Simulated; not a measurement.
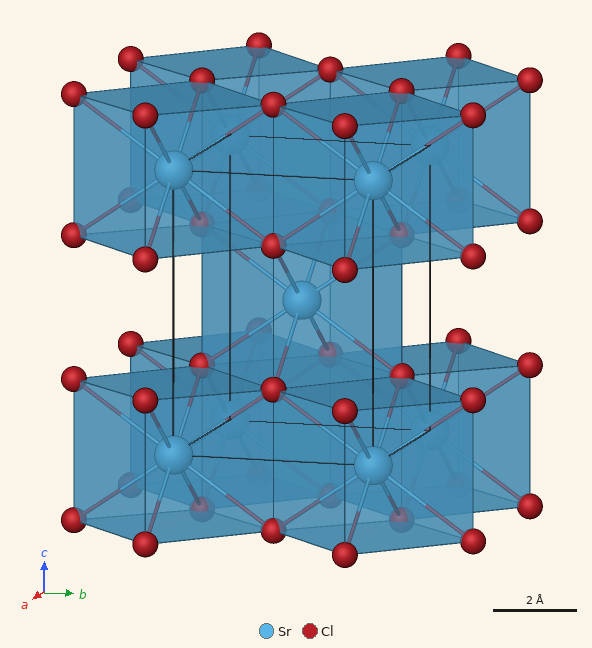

Polyhedral drawing of the structure, looking slightly off an axis. One conventional unit cell is framed, with atoms on its boundary repeated. Some atoms of the next cells are drawn as well.

SrCl₂, space group Immm (No. 71), a = 4.872 Å, b = 5.021 Å, c = 6.995 Å, α = 90.00°, β = 90.00°, γ = 90.00°. The initial geometry was a structure type filled with these elements by a generator (whether the compound takes this form wasn't checked). The cell was then strained or its atoms displaced on purpose. An electronic-structure calculation with the program was run on it.

This one geometry was computed with an electronic-structure code (DFT, plane waves, PAW) at three levels of theory: PBE, r2SCAN and HSE06. It was relaxed with r2SCAN and then strained.

How does the band gap change with the level of theory?

Answer. PBE: a gap of 5.31 eV, indirect; r2SCAN: a gap of 5.94 eV, indirect; HSE06: a gap of 6.59 eV, indirect.

Collect the results in a table.

Answer.
| level | cutoff (eV) | k-mesh of the run's cell | gap (eV) | pressure (GPa) |
| --- | --- | --- | --- | --- |
| PBE | 420 | 6×6×6 | 5.31 | 0.7 |
| r2SCAN | 500 | 6×6×6 | 5.94 | 0.0 |
| HSE06 | 420 | 4×4×4 | 6.59 | 0.2 |

Gaps are taken on the k-mesh, the band path or extra points of each run.

Wall-clock times with 3 atoms in the input: PBE single point, 1.4 s; r2SCAN single point, 3.2 s; HSE06 single point, 21 s. They ran on 4 threads of Arm Neoverse V2. The times give a sense of scale, and aren't a controlled comparison. The hosts were shared, and the program was a development build.
